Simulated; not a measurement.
## Mending a single-point calculation on Pt

System: Pt (1 atom in the cell).
Method of run 1: DFT, PBEsol, plane waves, PAW, no spin polarisation.

Some settings of this run were made unusual or wrong on purpose. Text and figures count atoms from 1; the logs count them from 0 in places.

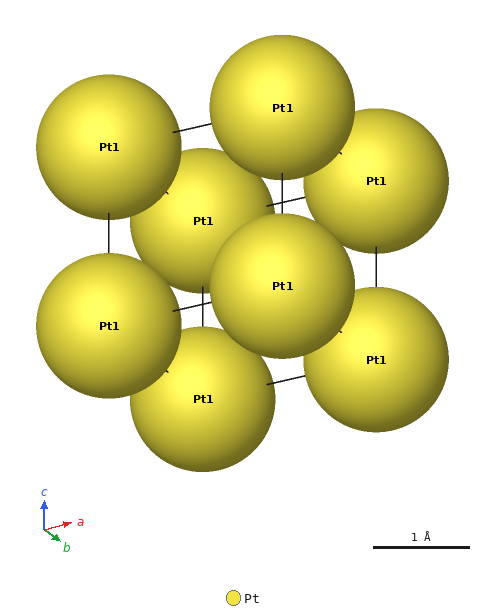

Figure 1. The input geometry (spheres-only view of the cell of the calculation, seen at an oblique angle; atoms are numbered from 1 in the order of the input). An atom can appear more than once, as a periodic image.

## The input, run 1
```yaml
crystal:
  lattice:
    - [2.0539024476, 0.0, 0.0]
    - [0.0, 2.0539024476, 0.0]
    - [0.0, 0.0, 2.0539024476]
  atoms:
    - { symbol: Pt, position: [0.0, 0.0, 0.0] }
kpoints:
  mp_grid: { grid: [15, 15, 15] }
scf:
  occupations: { method: fermi_dirac, width: 1.0 }
  max_iter: 50
hamiltonian:
  xc: pbesol
  pseudopotentials: { kind: paw }
output:
  forces: true
  stress: true
  eigenvalues: true
  populations: true
```

Launched with:
```bash
dft run input.yaml --threads 1 --pin off --max-ram 2048MiB --backend cpu --events-out ev --progress --plain --runs-dir out
```

Hardware: 1 thread of Arm Neoverse V1, 112 GiB of memory available, shared host.

## Output, shortened to warnings, some set-up lines, iterations and results (run 1)
```
Basis set: ecut = 420 eV, 171 PW (Γ), exchange–correlation on 30×30×30 points (8 copies of the dense FFT grid, shifted against one another)
Symmetry: 48 space group operations
k-points: 120 of 3375
Initial density: superposition of atomic densities (neutral atoms: chi_scale 0, normalization atom), corrected by the library's trained network
[...]
SCF iter   1: F=—  HF=-12372.235673 eV  |F-HF|=—  |Δ(HF+E_count)|=         —  Δρ=4.23e-2  dr2=3.17e-2  ethr=1.77e-3  ⟨swp⟩=5.1  Hψ=9016  notcnv=0
SCF iter   2: F=—  HF=-12372.233225 eV  |F-HF|=—  |Δ(HF+E_count)|=   2.45e-3  Δρ=2.37e-2  dr2=1.07e-2  ethr=1.76e-4  ⟨swp⟩=1.0  Hψ=2760  notcnv=0
SCF iter   3: F=—  HF=-12372.229508 eV  |F-HF|=—  |Δ(HF+E_count)|=   3.72e-3  Δρ=8.72e-4  dr2=8.78e-6  ethr=5.95e-5  ⟨swp⟩=1.0  Hψ=1806  notcnv=0
SCF iter   4: F=—  HF=-12372.229536 eV  |F-HF|=—  |Δ(HF+E_count)|=   2.83e-5  Δρ=1.96e-4  dr2=1.97e-6  ethr=4.88e-8  ⟨swp⟩=2.2  Hψ=3042  notcnv=0
SCF iter   5: F=-12372.229535 eV  HF=-12372.229535 eV  |F-HF|=5.17e-8  |Δ(HF+E_count)|=   4.15e-7  Δρ=4.59e-5  dr2=8.41e-8  ethr=1.09e-8  ⟨swp⟩=2.2  Hψ=2643  notcnv=0
SCF iter   6: F=-12372.229535 eV  HF=-12372.229535 eV  |F-HF|=1.07e-9  |Δ(HF+E_count)|=   2.32e-8  Δρ=7.89e-6  dr2=2.18e-9  ethr=4.67e-10  ⟨swp⟩=3.5  Hψ=7839  notcnv=0
SCF 1 converged in 6 iterations: F = -12372.229535 eV  dr2 = 2.18e-9
SCF converged after 6 iterations
Free energy (F): -12372.229535 eV
Harris-Foulkes:  -12372.229535 eV  (|F-HF|=1.07e-9)
Internal energy: -12370.833692 eV  (E = F + TS)
E sigma→0 (E₀):  -12371.531614 eV
Entropy (-TS):   -1.395843 eV (-1395.843 meV/atom)
Fermi energy:    46.415157 eV
--- Per-component energies (eV) ---
  E_band       = 203.369186
  E_kinetic    = 694.066581
  E_local      = -835.391626  (includes V_loc(G=0)·N_el)
  E_nonlocal   = 216.719651
  E_hartree    = 378.227907
  E_xc         = -274.763672
  E_vxc        = -321.327830  (∫ρ·V_xc dr)
  E_paw        = -9327.487530  (= ΣΔE_a)
  E_vpaw       = -307.155249  (= ΣTr[D̂ρ^β])
  E_aug_tail   = 0.000212  (compensation charges beyond the density's cutoff)
  E_ewald      = -3222.492195
  E_core_change = 0.286981  (= ΣΔE_core)
  E_smearing   = -1.395843  (= −TS)
  E_closure    = -0.000000  (closes the sum)
  Σ components = -12372.229535   (vs F -12372.229535, Δ=0.00e0)
--- Forces (eV/Å), atoms counted from 1 ---
  atom   1  Pt     0.00000000     0.00000000    -0.00000000
  max |Σ_I F_I| component: 4.93e-32 eV/Å
--- Stress (GPa, compression-positive) ---
      867.193439       0.000000       0.000000
       -0.000000     867.193439       0.000000
       -0.000000       0.000000     867.193439
  P = ⅓ Tr σ = 867.1934 GPa (8671.934 kbar)
--- Löwdin populations: 1 site ---
  site symbol       q [e]
     0     Pt     17.8037
  spilling = 0.010907 (of n_electrons = 18.000000)
```

### What went wrong, and how is the input to be mended?

A setting was made wrong on purpose: a smearing of electronvolts (`scf.occupations`). So wide a smearing fills empty bands and washes out gaps and moments. The program still converged, but the numbers can't be taken as results for the intended system.

A run of the same system that converges differs from this input as follows (lines with − go, lines with + come):
```diff
-  occupations: { method: fermi_dirac, width: 1.0 }
-  max_iter: 50
+  occupations: { method: fermi_dirac, width: 0.1 }
```

## Output, shortened to warnings, some set-up lines, iterations and results (run 2)
```
Basis set: ecut = 420 eV, 171 PW (Γ), exchange–correlation on 30×30×30 points (8 copies of the dense FFT grid, shifted against one another)
Symmetry: 48 space group operations
k-points: 120 of 3375
Initial density: superposition of atomic densities (neutral atoms: chi_scale 0, normalization atom), corrected by the library's trained network
[...]
SCF iter   1: F=—  HF=-12371.508288 eV  |F-HF|=—  |Δ(HF+E_count)|=         —  Δρ=4.37e-2  dr2=3.64e-2  ethr=1.77e-3  ⟨swp⟩=5.5  Hψ=9167  notcnv=0
SCF iter   2: F=—  HF=-12371.504548 eV  |F-HF|=—  |Δ(HF+E_count)|=   3.74e-3  Δρ=2.45e-2  dr2=1.24e-2  ethr=2.02e-4  ⟨swp⟩=1.0  Hψ=2520  notcnv=0
SCF iter   3: F=—  HF=-12371.500137 eV  |F-HF|=—  |Δ(HF+E_count)|=   4.41e-3  Δρ=1.10e-3  dr2=2.91e-5  ethr=6.90e-5  ⟨swp⟩=1.4  Hψ=1732  notcnv=0
SCF iter   4: F=—  HF=-12371.500155 eV  |F-HF|=—  |Δ(HF+E_count)|=   1.78e-5  Δρ=3.94e-4  dr2=9.13e-6  ethr=1.62e-7  ⟨swp⟩=2.2  Hψ=2672  notcnv=0
SCF iter   5: F=-12371.500152 eV  HF=-12371.500152 eV  |F-HF|=1.82e-9  |Δ(HF+E_count)|=   3.07e-6  Δρ=5.16e-5  dr2=4.64e-8  ethr=5.07e-8  ⟨swp⟩=2.1  Hψ=2211  notcnv=0
SCF iter   6: F=-12371.500152 eV  HF=-12371.500152 eV  |F-HF|=2.65e-9  |Δ(HF+E_count)|=   3.61e-8  Δρ=8.40e-6  dr2=3.68e-9  ethr=2.58e-10  ⟨swp⟩=3.9  Hψ=7258  notcnv=0
SCF 1 converged in 6 iterations: F = -12371.500152 eV  dr2 = 3.68e-9
SCF converged after 6 iterations
Free energy (F): -12371.500152 eV
Harris-Foulkes:  -12371.500152 eV  (|F-HF|=2.65e-9)
Internal energy: -12371.480916 eV  (E = F + TS)
E sigma→0 (E₀):  -12371.490534 eV
Entropy (-TS):   -0.019236 eV (-19.236 meV/atom)
Fermi energy:    46.171583 eV
--- Per-component energies (eV) ---
  E_band       = 202.980845
  E_kinetic    = 693.823876
  E_local      = -835.918234  (includes V_loc(G=0)·N_el)
  E_nonlocal   = 216.537478
  E_hartree    = 378.567662
  E_xc         = -274.819504
  E_vxc        = -321.402309  (∫ρ·V_xc dr)
  E_paw        = -9327.467191  (= ΣΔE_a)
  E_vpaw       = -307.198058  (= ΣTr[D̂ρ^β])
  E_aug_tail   = 0.000212  (compensation charges beyond the density's cutoff)
  E_ewald      = -3222.492195
  E_core_change = 0.286981  (= ΣΔE_core)
  E_smearing   = -0.019236  (= −TS)
  E_closure    = -0.000000  (closes the sum)
  Σ components = -12371.500152   (vs F -12371.500152, Δ=0.00e0)
--- Forces (eV/Å), atoms counted from 1 ---
  atom   1  Pt     0.00000000     0.00000000    -0.00000000
  max |Σ_I F_I| component: 4.93e-32 eV/Å
--- Stress (GPa, compression-positive) ---
      851.430467       0.000000       0.000000
       -0.000000     851.430467       0.000000
       -0.000000       0.000000     851.430467
  P = ⅓ Tr σ = 851.4305 GPa (8514.305 kbar)
--- Löwdin populations: 1 site ---
  site symbol       q [e]
     0     Pt     17.8286
  spilling = 0.009522 (of n_electrons = 18.000000)
```

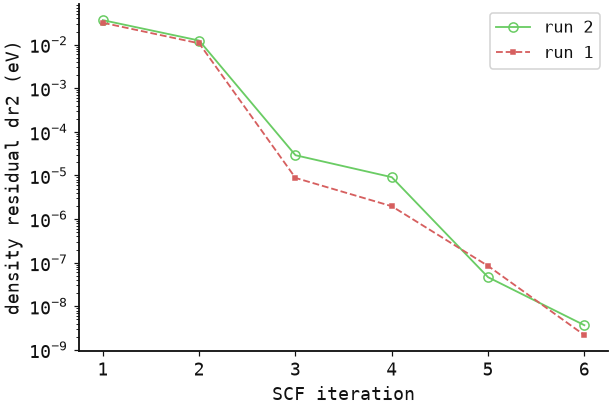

Figure 2. Convergence of the two runs: density residual dr2 against the SCF iteration. Run 2 takes 6 iterations in all, and run 1 takes 6.

## The two runs side by side

| quantity | run 1 | run 2 |
| --- | --- | --- |
| outcome | converged | converged |
| free energy per atom (eV) | −12372.2295 | −12371.5002 |
| energy per atom, smearing taken to zero (eV) | −12371.5316 | −12371.4905 |
| pressure (GPa) | 867.19 | 851.43 |
| largest force (eV/Å) | 0.000 | 0.000 |
| SCF iterations | 6 | 6 |
| irreducible k-points | 120 | 120 |
| plane waves at Γ | 171 | 171 |
| wall time (shared host) | 2.1 s | 1.9 s |

The energy of run 2 (smearing taken to zero) is 41.1 meV per atom higher, which comes mainly from the change of smearing; a solver setting shouldn't move a converged energy. The pressure goes from 867.19 to 851.43 GPa. The free energy holds the term −TS of the smearing, so it falls as the width grows. The number of SCF iterations is the same.

Notes on run 2: Spin–orbit coupling is left out, which matters for Pt. The cell is under a pressure of 851 GPa at this level, so it is not at its equilibrium volume.
